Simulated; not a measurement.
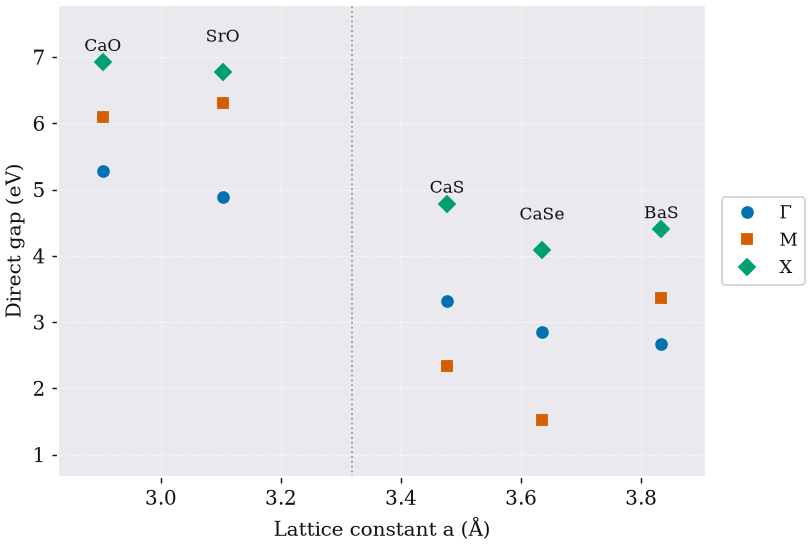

Direct gap at each named k point, for six CsCl-type crystals against the lattice constant, each in a cell relaxed with r2SCAN. All by the program with dielectric-dependent PBE0, without spin-orbit coupling, no moments; potentials: built-in PAW set.

```csv
compound,a (Å),k mesh,Γ (eV),M (eV),X (eV),smallest gap found (eV)
CaO,2.903,6×6×6,5.28,6.10,6.93,4.94
SrO,3.103,6×6×6,4.89,6.30,6.77,4.82
CaS,3.477,6×6×6,3.32,2.34,4.79,2.34
CaSe,3.635,6×6×6,2.86,1.52,4.08,1.52
BaS,3.834,4×4×4,2.67,3.37,4.40,2.58
```

### BaO (a = 3.319 Å, dotted line) is left out. Estimate its value at Γ.

A straight line through the other values at Γ gives 4.02 eV. The run gives 3.41 eV at Γ, 5.26 eV at M and 5.32 eV at X, so the line misses by 0.62 eV: a straight line in the lattice constant doesn't capture this level.

### Does the value at Γ follow the lattice constant?

Closely: it falls by about 3.0 eV per Å (correlation −0.96). More than one element changes from compound to compound, so size isn't the only cause. The lowest value is 2.67 eV (BaS) and the highest 5.28 eV (CaO).

The PAW data sets were made with another functional. Spin-orbit coupling is left out, which matters for Ba and Se. CaO, SrO, BaO, CaS and BaS: the k mesh is thin for exact exchange. The usual form of CaO is rocksalt. The usual form of SrO is rocksalt. The usual form of BaO is rocksalt. The usual form of CaS is rocksalt. The usual form of CaSe is rocksalt. The usual form of BaS is rocksalt. In CaO, SrO and BaS the smallest gap is indirect or lies off these points.

Cost: 6 timed runs behind this (inputs of 2 atoms) needed 19 s to 3 min of wall time each (median 49 s), on 2 threads of various AMD EPYC and Arm Neoverse processors (where recorded). Launch command: `dft run input.yaml --threads 2 --pin off --max-ram 2211MiB --backend cpu --events-out ev --progress --plain --runs-dir out`. Some hosts were shared with other jobs. The program was a development build.
